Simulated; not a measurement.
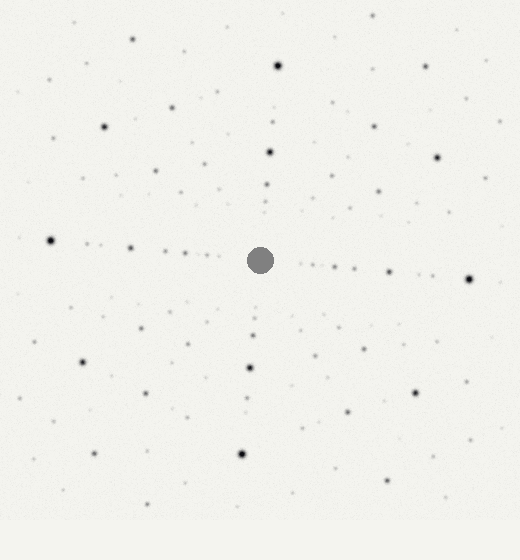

Simulated back-reflection Laue pattern (white X-rays, 0.45 to 2.2 Å, flat plate covering ±45° about the beam, kinematic intensities, seen from the source).

Which symmetry elements lie along the beam?

Answer. 2mm: a twofold axis with two mirror lines.

The crystal is TiAl, space group Fm-3m (No. 225), a = 5.07 Å. Structure: coordinates from a relaxation (final pressure about 9.7 GPa) with DFT, PAW plane waves, pbesol; the starting structure was generated, so it need not be a known form of this composition.

Which direction points towards the source?

Answer. [110] or one equivalent to it by a rotation of the Laue group. In Laue class m-3m no other family of directions with a member of indices 0 and ±1 has this symmetry.

Timing: the run behind this (4 atoms in its input) took 41 s of wall time on 2 threads of Arm Neoverse V2, with a peak memory of 0.52 GiB. The host was shared with other jobs. The program was a development build.
